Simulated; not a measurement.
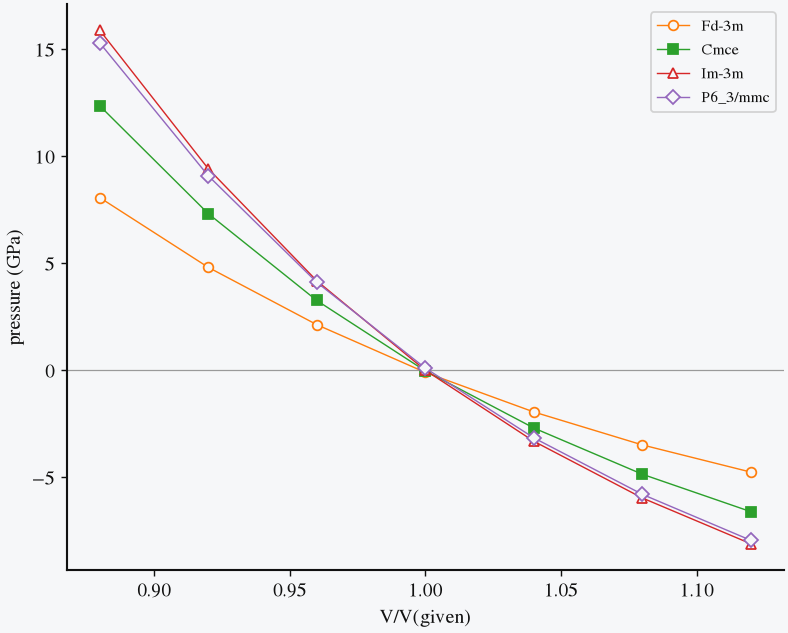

The plot gives the computed pressure against V/V(given), with one curve for each structure, for As.

Calculation: plane-wave DFT, scalar-relativistic PAW made under PBE with cores redone for the functional, no dispersion; the given relaxed cell is scaled uniformly, energy at zero smearing counts from the unscaled cell, pressure at the given Fermi-Dirac smearing is positive in compression. Level: PBEsol, no spin polarisation.

wave cutoff 420 eV; smearing width 0.1 eV.

Settings that differ: Fd-3m: k mesh 10×10×10; Cmce: k mesh 10×10×8; Im-3m: k mesh 15×15×15; P6_3/mmc: k mesh 13×13×8; V(given) differs: Fd-3m 27.19 Å³/atom, Cmce 21.73 Å³/atom, Im-3m 18.13 Å³/atom, P6_3/mmc 18.38 Å³/atom.

Tabulate the plotted points.

Fd-3m:
```csv
V/V(given),pressure (GPa)
0.88,8.07
0.92,4.81
0.96,2.13
1.00,-0.10
1.04,-1.95
1.08,-3.49
1.12,-4.76
```

Cmce:
```csv
V/V(given),pressure (GPa)
0.88,12.36
0.92,7.32
0.96,3.26
1.00,-0.03
1.04,-2.70
1.08,-4.86
1.12,-6.61
```

Im-3m:
```csv
V/V(given),pressure (GPa)
0.88,15.89
0.92,9.42
0.96,4.18
1.00,0.00
1.04,-3.32
1.08,-5.97
1.12,-8.11
```

P6_3/mmc:
```csv
V/V(given),pressure (GPa)
0.88,15.30
0.92,9.09
0.96,4.11
1.00,0.10
1.04,-3.16
1.08,-5.80
1.12,-7.95
```

Keep in mind: bonds stretch with the cell, so the curve is stiffer than the relaxed crystal (Cmce).

Cost: 28 timed runs behind this (PBEsol equation of state) took 0.47 to 21 s of wall time each (median 1.4 s), on 2 threads of various AMD EPYC and Intel Xeon processors (where recorded). Some hosts were shared, and the program was a development build.
